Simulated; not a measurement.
System: zincblende CuF, space group F-43m, 2 atoms in the primitive cell, relaxed with r2SCAN; unstrained, cubic a = 4.780 Å. The cell is strained along z with the other two lengths held; symmetry fixes the atoms. Points keep the names of the unstrained cell; those that the strain makes unlike carry their directions on the cubic axes x, y, z. Computed with an electronic-structure code: HSE06, built-in PAW set, no spin polarisation, no spin-orbit coupling, 6×6×6 k mesh, 420 eV cutoff, Fermi-Dirac smearing of 0.02 eV.

At 0 % the lowest conduction levels at the points plotted lie 0.39 eV (Γ), 5.93 eV (L), 6.39 eV (X [100]/[010]) and 6.39 eV (X [001]) above the valence top at Γ.

### How does each level move from −3 % to +3.17 %?

Γ rises by 0.12 eV, L falls by 0.13 eV, X [100]/[010] rises by 0.04 eV and X [001] falls by 0.11 eV. Unstrained, the X points are equivalent. At +3.17 % the lowest conduction level is 6.32 eV at X [001] and 6.39 eV at X [100]/[010] above the valence top, a splitting of 0.07 eV, or 22 meV for each 1 % of strain on average. The lowest is the one at Γ, over the whole range, so among these points the gap stays direct.

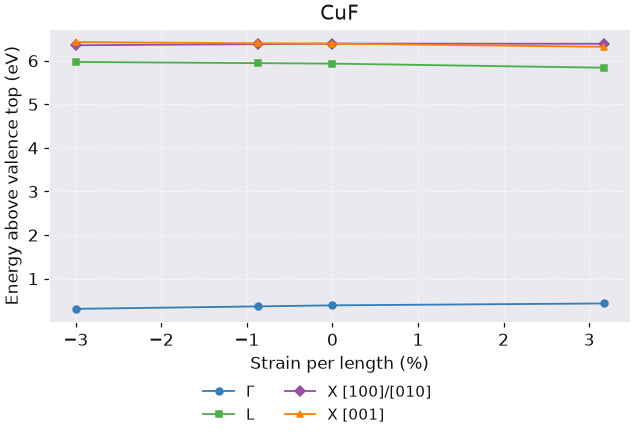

Lowest conduction level at each named k point, counted from the valence-band top at Γ.

| strain | Γ (eV) | L (eV) | X [100]/[010] (eV) | X [001] (eV) |
| --- | --- | --- | --- | --- |
| −3 % | 0.31 | 5.97 | 6.35 | 6.43 |
| −0.87 % | 0.36 | 5.94 | 6.38 | 6.40 |
| 0 % | 0.39 | 5.93 | 6.39 | 6.39 |
| +3.17 % | 0.43 | 5.84 | 6.39 | 6.32 |

The strain splits the threefold valence top at Γ, and levels count from its highest part. The k mesh is thin for exact exchange. The PAW data sets were made with another functional. The cell was built by a generator and needn't be a form met in nature.

Cost: 4 timed runs behind this (HSE06 single point; inputs of 2 atoms) needed 14 s to 3 min of wall time each, on 2 to 4 threads (processor not recorded). Launch command of the longest: `dft run input.yaml --threads 2 --pin off --max-ram 2211MiB --backend cpu --events-out ev --progress --plain --runs-dir out`. The program was a development build.
